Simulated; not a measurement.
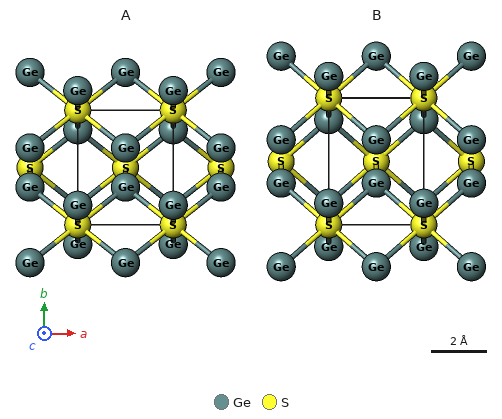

Two geometries of a crystal of Ge2S (built on the marcasite_58 type) (coarse preliminary run), drawn at one scale. One is the start of a relaxation, the other its converged end. Style: ball-and-stick. Shown: the cell of the calculation, along the c axis.

Level of theory: DFT PBE, scalar-relativistic, plane waves, PAW. Set-up: plane-wave cutoff 420 eV; k-point mesh 6 × 4 × 2; occupations gaussian; smearing width 0.1 eV; no spin polarisation; cell and atoms relaxed; force threshold 0.04 eV/Å; at most 70 steps.

Q: Which geometry has the lower energy?

A: Structure A is the relaxed one. Case: marcasite type (Pnnm, No. 58). After 3 accepted moves (5 points after the start) the energy has fallen by 0.206 eV per cell of the calculation. The largest force component goes from 0.21 to 0.0037 eV/Å. The pressure goes from −0.07 to −0.03 GPa. The line search rejected the trial step at point 3 of the run, counted from 0. At 1 point the geometry stayed and the basis and grid were re-selected for the new cell (energy shift of 0.8 meV per cell of the calculation at most each time). The largest moves relative to the cell, 0.029 Å, are those of Ge atoms. S stays in place. The volume changes by −2.1 %, with a 3.461 → 3.475 Å (+0.4 %), b 4.617 → 4.174 Å (−9.6 %), c 7.658 → 8.261 Å (+7.9 %). Near-neighbour distances that change, for instance: Ge–S 2.729 → 2.935 Å, Ge–S 2.606 → 2.561 Å. Bond angles that change, for instance: Ge–S–Ge 83.2° → 85.5°, Ge–S–Ge 96.8° → 94.5°, S–Ge–S 83.2° → 85.5°. The space group stays Pnnm (No. 58). The run took 84 s on 1 thread of Arm Neoverse N1, with other jobs on the host, peak memory 0.41 GiB.

Limits of the set-up: the k-point mesh may be coarse for a cell with partly filled bands.
